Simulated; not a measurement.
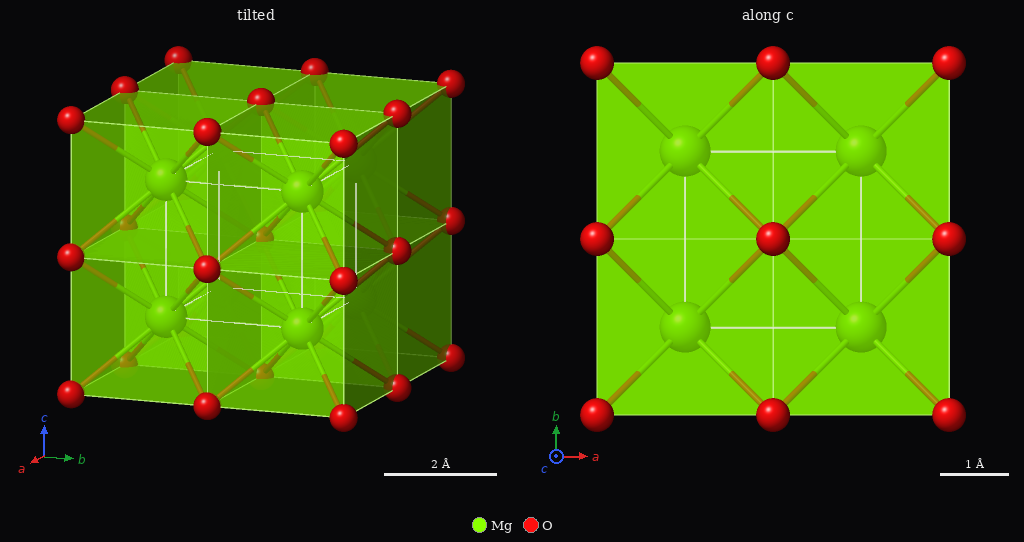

This polyhedral model is shown slightly off an axis and along the c axis. Lines trace the edges of the conventional unit cell. A few atoms beyond the faces are included.

MgO, space group P4/mmm (No. 123), a = 2.623 Å, b = 2.623 Å, c = 2.517 Å, α = 90.00°, β = 90.00°, γ = 90.00°. The initial geometry was a structure type filled with these elements by a generator (whether the compound takes this form wasn't checked). The cell was then strained or its atoms displaced on purpose. The program was used for an electronic-structure calculation on it.

This one geometry was computed with an electronic-structure code (DFT, plane waves, PAW) at three levels of theory: r2SCAN, HSE06 and PBE. It was relaxed with r2SCAN and then strained.

> Which level gives the highest pressure at this volume, and what does that say about its equilibrium volume?

Highest: PBE (13.8 GPa), which points to the largest equilibrium volume. Lowest, with the smallest volume: HSE06 (6.5 GPa). Levels within 0.5 GPa of each other can't be told apart.

> How does the band gap change with the level of theory?

PBE: a gap of 2.66 eV, indirect; r2SCAN: a gap of 3.53 eV, indirect; HSE06: a gap of 4.28 eV, indirect.

> Collect the results in a table.

| level | cutoff (eV) | k-mesh of the run's cell | gap (eV) | pressure (GPa) |
| --- | --- | --- | --- | --- |
| r2SCAN | 500 | 10×10×10 | 3.53 | 7.4 |
| HSE06 | 420 | 6×6×6 | 4.28 | 6.5 |
| PBE | 420 | 10×10×10 | 2.66 | 13.8 |

Gaps are taken on the k-mesh, the band path or extra points of each run.

Wall-clock times with 2 atoms in the input: PBE single point, 1.5 s; r2SCAN single point, 2.8 s; HSE06 single point, 18 s. They ran on 4 threads (processor not recorded). Launch command: `dft run input.yaml --threads 4 --pin off --max-ram 3686MiB --backend cpu --events-out ev --progress --plain --runs-dir out`. This isn't a like-for-like benchmark. The program was a development build.
